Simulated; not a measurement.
System: Ga$_{2}$AsP (ordered alloy on zincblende lattice), space group P-4m2, 4 atoms in the cell, relaxed with r2SCAN; a = 3.931 Å, c = 5.553 Å (tetragonal axes). Starting point: HSE06, built-in PAW set, no spin polarisation, no spin-orbit coupling, 4×4×4 k mesh, 420 eV cutoff, fixed occupations. Many-body step: G0W0 with empty bands 470, screening cutoff 180 eV and frequency treatment contour deformation.

In HSE06 the smallest gap over these k points is 1.91 eV, with direct gaps of 1.98 eV at Γ, 3.02 eV at R and 4.69 eV at M.

> What does G0W0 give?

Over the k points that were corrected, the smallest gap goes from 1.91 eV in HSE06 (Γ to M) to 2.06 eV in G0W0 (Γ to M), a change of +0.15 eV (+8 %). Counted from the valence top, the lowest empty level moves by +0.22 eV at Γ, +0.24 eV at R and +0.15 eV at M; over the 8 points that were corrected the shifts run from +0.15 to +0.24 eV: a spread of 0.09 eV on a mean of 0.20 eV, so one scissor shift describes this level only roughly. Only two empty levels a point were corrected, so a higher one could drop under them. Down to 2.9 eV under the top, the filled levels keep their depth under the top to within 0.05 eV.

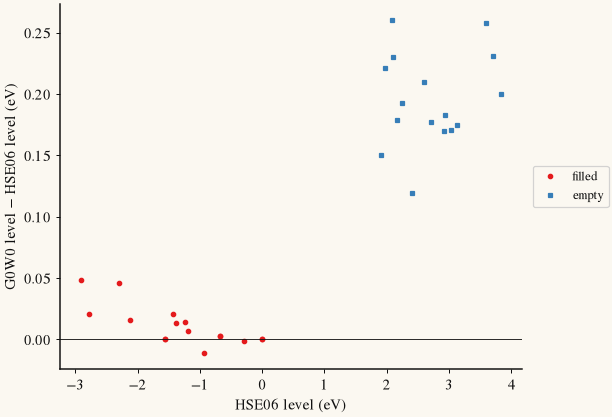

Change of each level from HSE06 to G0W0 against its HSE06 energy, both sets counted from their own valence top.

| k point | HSE06 direct gap (eV) | G0W0 direct gap (eV) |
| --- | --- | --- |
| Γ | 1.98 | 2.20 |
| R | 3.02 | 3.27 |
| M | 4.69 | 4.82 |

The filled d shell of Ga makes GW gaps converge slowly, so they lie under their value at the basis limit. Spin-orbit coupling is left out, which matters for As. The k mesh is thin for GW. The PAW data sets were made with another functional. The cell was built by a generator and needn't be a form met in nature. Bands, cutoffs and mesh are finite, so these values aren't at the basis limit.

Cost: the run behind this (4 atoms in its input) took 61 s on one NVIDIA H100 GPU, with 2 threads of AMD EPYC 7R13 (Zen 3). The host was shared, and the program was a development build.
